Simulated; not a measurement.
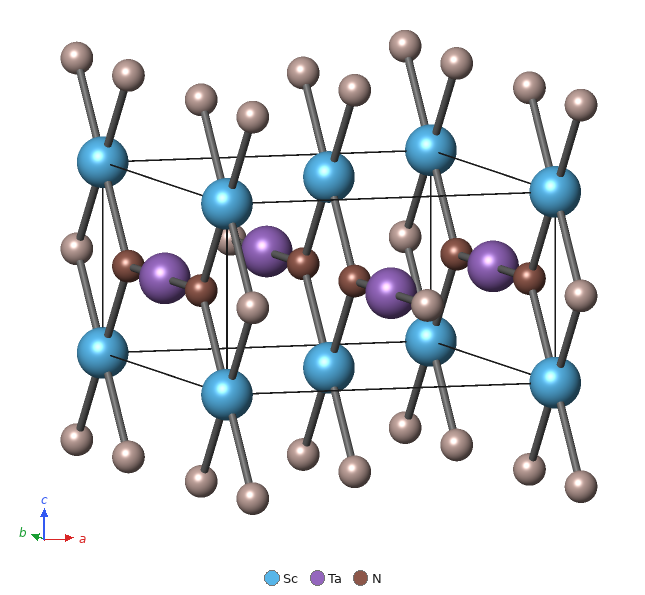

Ball-and-stick representation of a periodic structure, projected slightly off an axis. Thin lines show the conventional unit cell, with boundary atoms drawn in all their periodic places. Bonds that leave the box are completed with the atoms at their other ends, in fainter colours. Cell: a = 5.79 Å, b = 6.64 Å, c = 3.21 Å, α = 90.00°, β = 90.00°, γ = 90.00°.

It derives from a random cell made by a generator, so it need not be a real form of the compound. Earlier steps of the study may have refined or changed the cell and positions. It was the input of a calculation with the program.

**Describe the crystal.**

The formula is ScTaN2. Space group: Cmmm (No. 65). Lattice: base-centred orthorhombic. Atoms per cell: 8 (2 Sc, 2 Ta, 4 N). Each Sc atom is coordinated by four N in a distorted square planar arrangement at about 2.1 Å. Ta is linked to two N in a linear arrangement at about 1.9 Å. N is linked to two Sc and one Ta (about 2.1 Å to Sc, 1.9 Å to Ta). Some metal-metal contacts may not be counted. The contacts within bonding distance build ScTaN2 layers parallel to (100).

Results below were computed with DFT PBE, scalar-relativistic, plane waves, PAW; the settings were a kinetic-energy cutoff of 420 eV, k-points about 0.14 Å⁻¹ apart, Gaussian smearing of 0.1 eV, no spin polarisation.

**What is the band gap, if any?**

No gap: in this calculation bands cross the Fermi level.

**State the Bader charges by element.**

Sc +1.76 e; Ta +1.25 e; N -1.50 e.

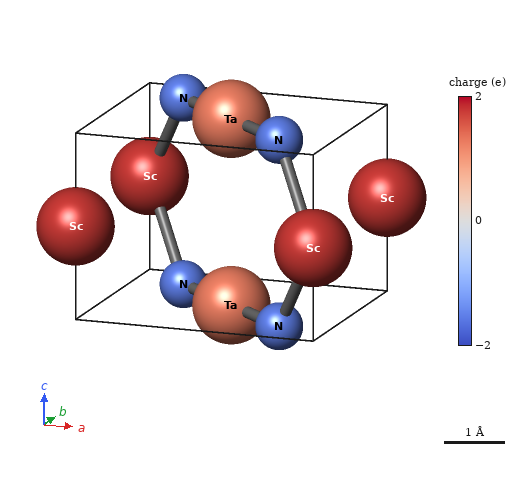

The atoms coloured by those charges. The run's cell of 4 atoms is drawn, so axes and origin can differ from the first picture.

**Are forces and stress small enough to call this relaxed?**

Yes. All forces vanish to within 0.01 eV/Å. The pressure is 0.0 GPa, close to zero.

The PBE single point behind this (4 atoms in its input) took 81 s (wall time) on one thread of Arm Neoverse V2, with a peak memory of 0.67 GiB. The command was `dft run input.yaml --threads 1 --pin off --max-ram 2560MiB --backend cpu --events-out ev --progress --plain --runs-dir out`. The host was shared with other jobs. The program was a development build.
